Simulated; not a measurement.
System: ThP, space group Fm-3m (No. 225) (cell built by us, not taken from a database).

Input of the run:
```
crystal:
  lattice:
    - [0.0, 2.9005219563, 2.9005219563]
    - [2.9005219563, 0.0, 2.9005219563]
    - [2.9005219563, 2.9005219563, 0.0]
  atoms:
    - { symbol: Th, position: [0.5, 0.5, 0.5] }
    - { symbol: P, position: [0.0, 0.0, 0.0] }
basis:
  ecutwfc: 420
  ecutrho_ratio: 4
kpoints:
  mp_grid: { grid: [10, 10, 10] }
hamiltonian:
  xc: pbesol
scf:
  occupations: { method: methfessel_paxton, width: 0.2 }
output: {}
phonons:
  supercell: [2, 2, 2]
  qpath:
    path:
      - [[0.0, 0.0, 0.0], [0.5, 0.0, 0.5], [0.625, 0.25, 0.625]]
      - [[0.375, 0.375, 0.75], [0.0, 0.0, 0.0], [0.5, 0.5, 0.5], [0.5, 0.25, 0.75], [0.5, 0.0, 0.5]]
    npoints: 6
  electrical_resistivity: { mesh: [20, 20, 20], temperatures: [50, 100, 200, 300, 500] }
  superconductivity: { mesh: [20, 20, 20], eliashberg_equations: false }
```

Launched with:
```bash
dft run input.yaml --threads 8 --pin off --max-ram 15360MiB --backend cpu --events-out ev --progress --plain --runs-dir out
```

Method: plane-wave density functional theory, PAW datasets, Methfessel-Paxton smearing 0.2 eV: resistivity and Hall coefficient from the Boltzmann equation with scattering by harmonic phonons alone, displaced supercell. Level: PBEsol, no spin polarisation.

```json
{"setting": "PAW set", "value": "soft_2"}
{"setting": "wave cutoff", "value": "420 eV"}
{"setting": "k mesh", "value": "10×10×10"}
{"setting": "supercell", "value": "(2, 2, 2)"}
{"setting": "fine mesh", "value": "20×20×20"}
```

The resistivity zz equals the resistivity xx.

Predict the resistivity xx and Hall coefficient against temperature. The temperature takes the values 50, 100, 200, 300, 500 K.

The resistivity xx rises from 0.7 μΩ·cm at temperature 50 K to 20.0 μΩ·cm at 500 K. The Hall coefficient goes from −30.17 ×10⁻¹¹ m³/C at temperature 50 K to −29.69 ×10⁻¹¹ m³/C at 500 K, not monotonically, with a high of −28.40 ×10⁻¹¹ m³/C at 100 K. The transport lambda xx is 0.354. The transport lambda zz is 0.354.

| temperature (K) | resistivity xx (μΩ·cm) | Hall coefficient (×10⁻¹¹ m³/C) |
| --- | --- | --- |
| 50 | 0.7 | −30.17 |
| 100 | 3.0 | −28.40 |
| 200 | 7.7 | −28.83 |
| 300 | 12.0 | −29.22 |
| 500 | 20.0 | −29.69 |

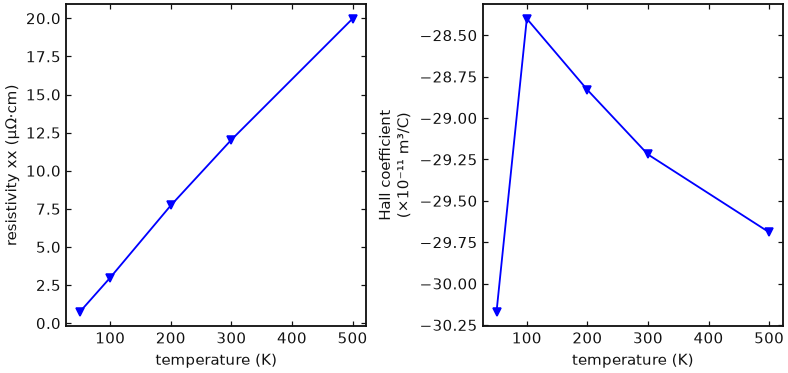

Note: no spin-orbit coupling, which matters for these elements; not converged in the fine mesh; small supercell, couplings not converged in it.

The PBEsol phonon run behind this took 39 s of wall time on 8 threads of Intel Xeon Platinum 8488C (Sapphire Rapids), with a peak memory of 2.2 GiB. The host was shared, so the time is rough. The program was a development build.
